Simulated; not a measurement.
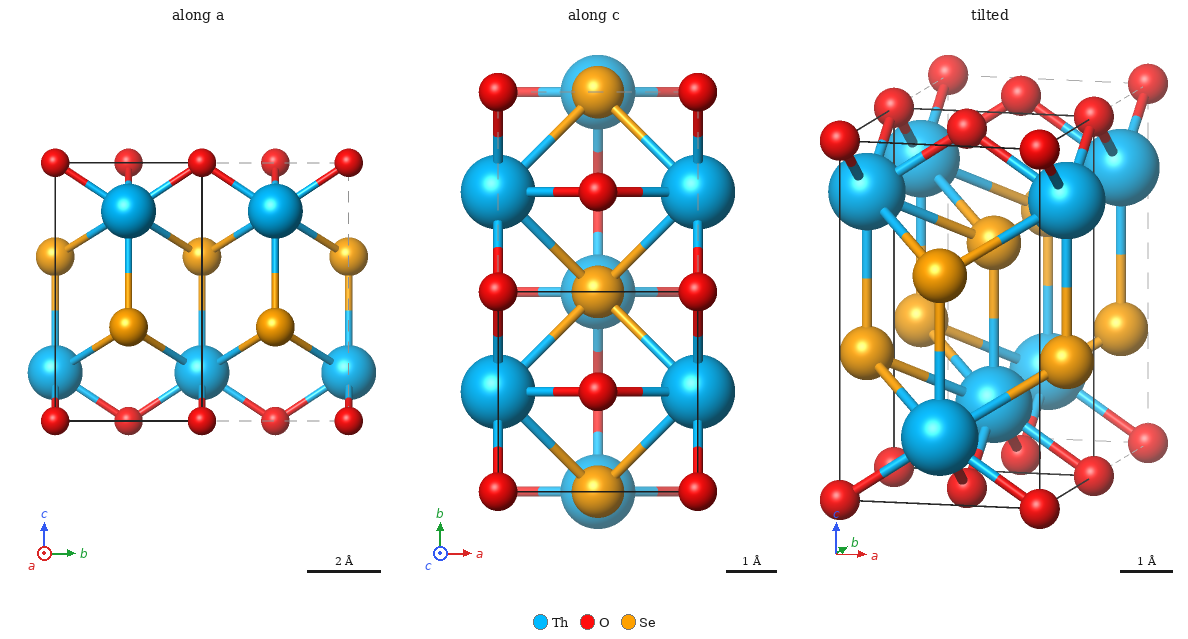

Figure: ball-and-stick view along the a axis, along the c axis and slightly off an axis. A 1×2×1 array of cells is drawn; the conventional unit cell has the solid edges. Cell: a = 4.039 Å, b = 4.039 Å, c = 7.106 Å, α = 90.00°, β = 90.00°, γ = 90.00°.

Explain the picture.

The formula is ThSeO. Its lattice is primitive tetragonal, its space group P4/nmm (No. 129). This arrangement goes by the name PbFCl type. The cell comprises 2 formula units: 2 Th, 2 Se, 2 O.

The model was built from a structure type known for this compound. The geometry comes from a coarse first relaxation with DFT PBE, scalar-relativistic, plane waves, PAW.

Run time: a run of the PBE fixed-volume relaxation behind this took 9.6 s (wall time) on 4 threads of Arm Neoverse V2. Shared host; development build.
